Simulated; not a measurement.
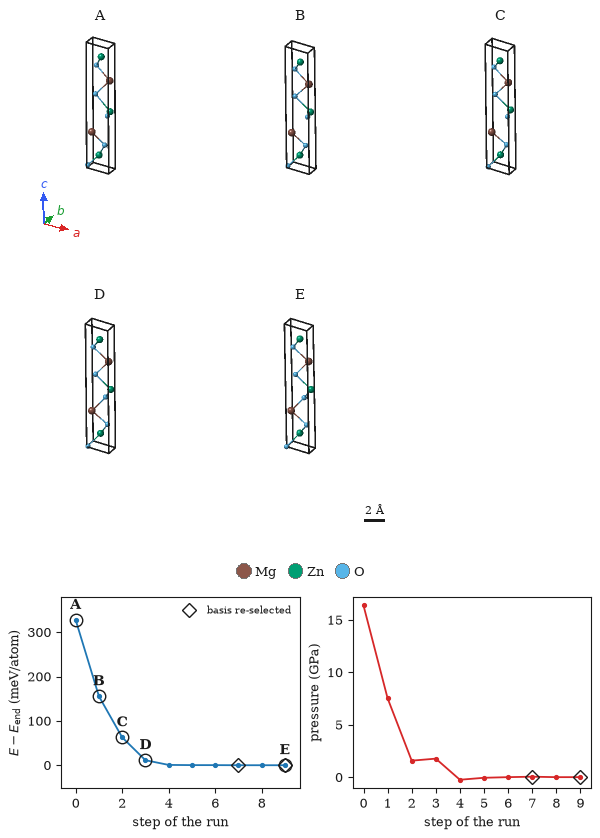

Frames of a relaxation of a crystal of Mg2Zn3O5 (a generated structure, set up in P1) (coarse preliminary run), marked on the history of the run. A ball-and-stick model of the cell of the calculation, reduced to other axes, seen slightly off an axis. Lengths and directions refer to the drawn axes.

Theory: DFT PBE, scalar-relativistic, plane waves, PAW. Settings: plane-wave cutoff 420 eV; k-point mesh 6 × 6 × 6; occupations gaussian; smearing width 0.1 eV; no spin polarisation; cell and atoms relaxed; force threshold 0.025 eV/Å; at most 60 steps.

Q: What happens along the run?

A: Over 7 accepted moves (9 points after the start) the energy falls by 328 meV per atom. Largest force component: 6.6 eV/Å at the start, 0.0026 eV/Å at the end. Pressure: 16.38 GPa at the start and 0.01 GPa at the end. At 2 points the geometry stayed and the basis and grid were re-selected for the new cell (energy shift of 0.2 meV per atom at most each time). The largest moves relative to the cell, 0.33 Å, are those of Mg and Zn atoms. By element the largest moves are Zn 0.33 Å, Mg 0.33 Å, O 0.32 Å. Cell: a 2.972 → 3.045 Å (+2.5 %), b 3.018 → 3.045 Å (+0.9 %), c 12.800 → 12.498 Å (−2.4 %), α 91.1° → 90.0°, β 95.1° → 97.0°, γ 118.9° → 120.0°. Volume −0.5 %. Some distances before and after: Mg–O 2.643 → 2.125 Å, O–Zn 1.670 → 2.170 Å, O–Zn 1.715 → 2.160 Å, O–Zn 2.580 → 2.160 Å. New near contacts form, among them: Mg–O (2.63 → 2.13 Å). Bond angles that change, for instance: O–Mg–O 117.5° → 88.5°, Mg–O–Zn 151.8° → 178.3°, O–Mg–O 154.2° → 180.0°. The space group (tolerance 0.01 Å) goes from P1 (No. 1) to R-3m (No. 166). The run took 5 min on 4 threads of Intel(R) Xeon(R) Processor @ 2.50GHz (Skylake/Cascade Lake), on a shared host, peak memory 0.77 GiB. Energy changes below include the shifts from bases selected anew. From step 0 to 1: a Zn atom moves most (0.19 Å), volume +1.7 %, energy −172 meV per atom. From step 1 to 2: an O atom moves most (0.16 Å), volume +0.8 %, energy −92.7 meV per atom. From step 2 to 3: an O atom moves most (0.20 Å), volume −3.1 %, energy −51.5 meV per atom. From step 3 to 9: a Zn atom moves most (0.20 Å), volume +0.2 %, energy −11.3 meV per atom.

| step | E − E(0), meV/atom | largest force component, eV/Å | pressure, GPa | volume, Å³/atom | note |
| --- | --- | --- | --- | --- | --- |
| 0 | 0.00 | 6.5848 | 16.38 | 9.985 |  |
| 1 | -172.15 | 3.1705 | 7.53 | 10.160 |  |
| 2 | -264.87 | 0.9511 | 1.58 | 10.237 |  |
| 3 | -316.34 | 0.3234 | 1.77 | 9.916 |  |
| 4 | -326.95 | 0.0984 | -0.24 | 9.952 |  |
| 5 | -327.39 | 0.0257 | -0.05 | 9.938 |  |
| 6 | -327.41 | 0.0020 | 0.01 | 9.935 |  |
| 7 | -327.63 | 0.0024 | 0.05 | 9.935 | same geometry, new basis |
| 8 | -327.64 | 0.0026 | 0.01 | 9.937 |  |
| 9 | -327.65 | 0.0026 | 0.01 | 9.937 | same geometry, new basis |
